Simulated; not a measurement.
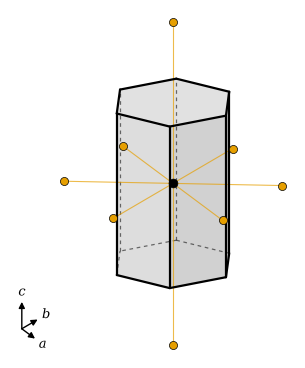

For HfS₂, coordinates from a relaxation with the program, DFT, PBE-D3(BJ), plane waves, PAW; the starting structure was generated, so it need not be a known form of this composition: the Wigner–Seitz cell of the crystal's lattice, with lines to the lattice points that define its faces. Geometry calculated from the standardised cell; symmetry tolerance 0.002 Å.

a = 3.610 Å, b = 3.610 Å, c = 5.767 Å, α = 90.00°, β = 90.00°, γ = 120.00°; lattice centring P.

Q: Which of Fedorov's five parallelohedra is it?

A: A hexagonal prism: 8 faces (6 with 4 edges, 2 with 6 edges), 18 edges, 12 vertices. Its volume is that of the primitive cell, 65.1 Å³.

Q: Which lattice vectors do the faces bisect?

A:
| example | length (Å) | faces | edges of each | area (Å²) |
| --- | --- | --- | --- | --- |
| a | 3.61 | 6 | 4 | 12.0 |
| c | 5.77 | 2 | 6 | 11.3 |

Run time: the PBE-D3(BJ) relaxation behind this (3 atoms in its input) took 3.8 s of wall time on 4 threads of Intel Xeon Platinum 8488C (Sapphire Rapids), with a peak memory of 0.5 GiB. The host was shared, and the program was a development build.
